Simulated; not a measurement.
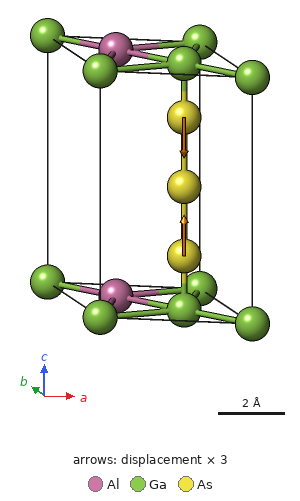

A relaxation of a crystal of AlGa2As3 (a generated structure, set up in P-6m2) (coarse preliminary run). The starting structure is drawn; orange arrows show the displacements (the part carried along by the change of the cell is left out), magnified 3 times.

Style: ball-and-stick. Shown: the cell of the calculation, slightly off an axis.

Level of theory: DFT PBE, scalar-relativistic, plane waves, PAW. Settings: plane-wave cutoff 420 eV; k-point mesh 6 × 6 × 2; occupations gaussian; smearing width 0.1 eV; no spin polarisation; cell and atoms relaxed; force threshold 0.04 eV/Å; at most 70 steps.

Which element moves most?

Arsenic: up to 0.44 Å, against 0.00 Å for gallium.

Describe the change and its energy.

The energy falls by 2193 meV per atom in 9 accepted moves (11 points after the start). Largest force component: 25 eV/Å at the start, 0.0015 eV/Å at the end. The pressure goes from 40.71 to 0.00 GPa. At 2 points the geometry stayed and the basis and grid were re-selected for the new cell (energy shift of 22.7 meV per atom at most each time). The largest moves relative to the cell, 0.44 Å, are those of As atoms. Ga and Al stay in place. The drawn cell changes as follows: a = b 4.719 → 4.718 Å (0.0 %), c 7.750 → 9.803 Å (+26.5 %); the volume changes by +26.5 %. Some distances before and after: As–Ga 1.695 → 2.579 Å, As–As 2.180 → 2.323 Å. The space group stays P-6m2 (No. 187).

Limits of the set-up: the k-point mesh may be coarse for a cell with partly filled bands.

Time and hardware: the PBE cell relaxation behind this (6 atoms in its input) took 3.4 min (wall time) on one thread of AMD EPYC (Zen 3), with a peak memory of 0.47 GiB. The command was `dft run input.yaml --threads 1 --pin off --max-ram 2560MiB --backend cpu --events-out ev --progress --plain --runs-dir out`. The host was shared, and the program was a development build.
